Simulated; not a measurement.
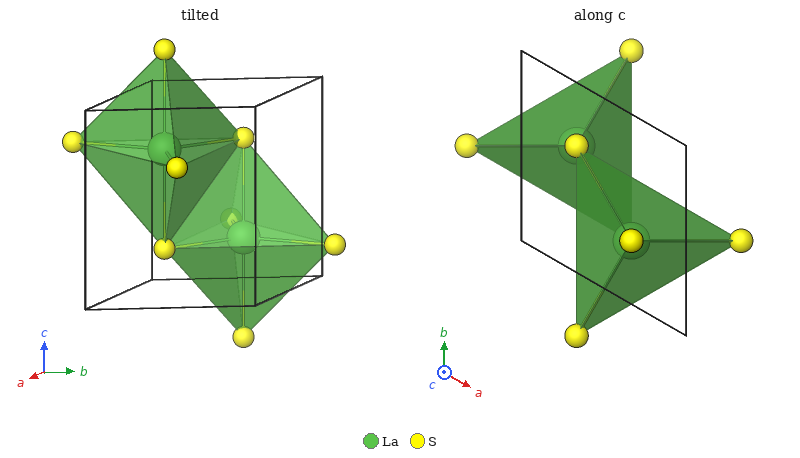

Figure: polyhedral view slightly off an axis and along the c axis. One conventional unit cell is outlined, and atoms on its boundary appear in each equivalent place. A few atoms beyond the faces are included.

LaS, space group P6_3/mmc (No. 194), a = 4.946 Å, b = 4.946 Å, c = 5.839 Å, α = 90.00°, β = 90.00°, γ = 120.00°. Its origin is a structure type filled with these elements by a generator (whether the compound takes this form wasn't checked). Earlier steps of the study, as a rule a relaxation of our own, may have changed the cell and positions, so they can lie some per cent off the listed ones. An electronic-structure calculation with the program was run on it.

This one geometry was computed with an electronic-structure code (DFT, plane waves, PAW) at five levels of theory: LDA, PBEsol, PBE with spin-orbit coupling, PBE and r2SCAN.

Which level gives the highest pressure at this volume, and what does that say about its equilibrium volume?

Highest: PBE with spin-orbit coupling (0.0 GPa), PBE (0.0 GPa) and r2SCAN (0.1 GPa), which points to the largest equilibrium volume. Lowest, with the smallest volume: LDA (-3.7 GPa). Levels within 0.5 GPa of each other can't be told apart.

How does the band gap change with the level of theory?

All levels give a metal.

Collect the results in a table.

| level | cutoff (eV) | k-mesh of the run's cell | gap (eV) | pressure (GPa) |
| --- | --- | --- | --- | --- |
| LDA | 420 | 10×10×6 | metal | -3.7 |
| PBEsol | 420 | 10×10×6 | metal | -2.4 |
| PBE with spin-orbit coupling | 420 | 10×10×6 | metal | 0.0 |
| PBE | 420 | 10×10×6 | metal | 0.0 |
| r2SCAN | 500 | 10×10×6 | metal | 0.1 |

Gaps are taken on the k-mesh, the band path or extra points of each run.

Wall times with 4 atoms in the input: LDA single point, 6.9 s; PBEsol single point, 7.5 s; r2SCAN single point, 17 s; PBE single point, 41 s; PBE single point with spin-orbit coupling, 57 s. They ran on 2 threads of Arm Neoverse V1. Launch command: `dft run input.yaml --threads 2 --pin off --max-ram 2662MiB --backend cpu --events-out ev --progress --plain --runs-dir out`. Each time covers all that its run computed. The hosts were shared with other jobs. The program was a development build.
